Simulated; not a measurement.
System: Ge.

Calculation: relaxed lattice of one prototype by several density functionals, zero stress, symmetry kept, spin-unpolarised plane waves.

```
            setting        value
          prototype  4H polytype
      atoms in cell            8
periodic directions            3
```

Predict the volume per atom by functional. The cases: LDA; r2SCAN; PBEsol; PBE.

The least value, 22.187 Å³, is that of LDA, and the largest, 23.868 Å³, that of PBE. In rising order: LDA (22.187), r2SCAN (22.800), PBEsol (22.864), PBE (23.868), in Å³. The lattice constant a, in Å, is 3.973 for LDA, 4.005 for r2SCAN, 4.012 for PBEsol and 4.065 for PBE. The lattice constant c, in Å, is 12.986 for LDA, 13.134 for r2SCAN, 13.122 for PBEsol and 13.343 for PBE.

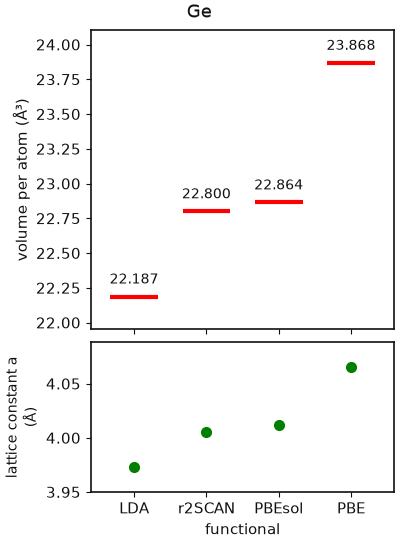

Time and hardware: 4 timed runs behind this (inputs of 8 atoms) took 11 to 39 s of wall time each, on 4 threads of Arm Neoverse V1. The hosts were shared with other jobs. The program was a development build.
